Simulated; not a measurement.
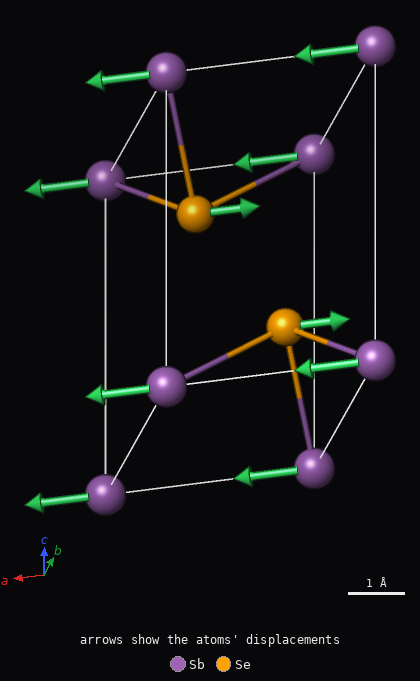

One vibrational mode of crystalline SbSe2 (a generated structure) at the zone centre. The green arrows are the displacements of the atoms (eigenvector over the root of the mass), of arbitrary overall length and sign. The picture is a ball-and-stick view of the cell of the calculation, seen from a free direction.

Computed with an electronic-structure code, DFT PBE, scalar-relativistic, plane waves, PAW.

Input file:
```yaml
crystal:
  lattice:
    - [3.9019229168, 0.0, 0.0]
    - [-1.9509614584, 3.3791643696, 0.0]
    - [0.0, 0.0, 6.7057619352]
  atoms:
    - { symbol: Sb, position: [0.0, 0.0, 0.0] }
    - { symbol: Se, position: [0.6666666667, 0.3333333333, 0.751046733] }
    - { symbol: Se, position: [0.3333333333, 0.6666666667, 0.248953267] }
basis:
  ecutwfc: 420
kpoints:
  mp_grid: { grid: [12, 12, 8] }
hamiltonian:
  xc: pbe
scf:
  occupations: { method: fermi_dirac, width: 0.15 }
output:
  eigenvalues: true
phonons:
  method: dfpt
  eigenvectors: true
  qmesh: [2, 2, 1]
  temperatures: { t_max: 1000, t_step: 100 }
  qpath:
    path:
      - [[0.0, 0.0, 0.0], [0.5, 0.0, 0.0], [0.33333333, 0.33333333, 0.0], [0.0, 0.0, 0.0], [0.0, 0.0, 0.5], [0.5, 0.0, 0.5], [0.33333333, 0.33333333, 0.5], [0.0, 0.0, 0.5]]
      - [[0.5, 0.0, 0.5], [0.5, 0.0, 0.0]]
      - [[0.33333333, 0.33333333, 0.5], [0.33333333, 0.33333333, 0.0]]
    npoints: 8
```

Run as
```bash
dft run input.yaml --threads 1 --pin off --max-ram 2560MiB --backend cpu --events-out ev --progress --plain --runs-dir out
```

The frequencies depend somewhat on the k-mesh and the smearing.

What mode is this, and where does it lie in the spectrum?

Answer. This is the E_u mode (doubly degenerate; one member of the set is drawn) at 113 cm⁻¹, the lowest optical level, infrared-active by symmetry. The Sb sublattice moves against the Se sublattice, along a; the kinetic energy is shared as Sb 56 %, Se 44 %. In this calculation the crystal has no gap, so free carriers would screen its infrared response.

Cost: the PBE phonon run behind this took 26 min of wall time on one thread of Arm Neoverse V1, with a peak memory of 1.8 GiB. The host was shared, so the time is rough. The program was a development build.
